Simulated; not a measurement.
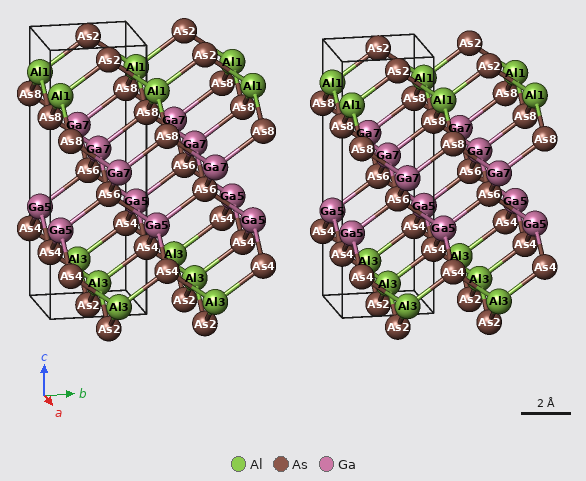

Two geometries of a crystal of AlGaAs2 (a generated structure, set up in P-4m2), drawn at one scale. One is the start of a relaxation, the other its converged end. A ball-and-stick model of the cell of the calculation, repeated 2 × 2 × 1 with one cell outlined, seen from a free direction.

All numbers below come from DFT, PBE, plane waves, PAW. Set-up: plane-wave cutoff 420 eV; k-point mesh 6 × 6 × 2; occupations fermi dirac; smearing width 0.02 eV; no spin polarisation; cell and atoms relaxed; force threshold 0.005 eV/Å.

Q: Which geometry has the lower energy?

A: The left one is the relaxed one. The largest moves relative to the cell, 0.012 Å, are those of As4 and As8. As4 goes along −c. Largest moves by element: As 0.012 Å, Al 0.003 Å, Ga 0.003 Å. The drawn cell changes as follows: a = b 3.858 → 4.061 Å (+5.3 %), c 10.913 → 11.446 Å (+4.9 %); the volume changes by +16.2 %. Some distances before and after: As4–Ga5 2.363 → 2.489 Å, Al1–As2 2.363 → 2.482 Å. The space group stays P-4m2 (No. 115). The energy falls by 0.968 eV per cell of the calculation in 4 accepted moves (6 points after the start). Largest force component: 0.087 eV/Å at the start, 0.00024 eV/Å at the end. Pressure: 13.48 GPa at the start and 0.00 GPa at the end. The SCF was repeated twice at an unchanged geometry on a basis and grid sized afresh for the cell, which shifted the energy by 9.4 meV per cell of the calculation at most. The run took 27 s on 4 threads of Arm Neoverse V2 (shared host), peak memory 0.6 GiB.
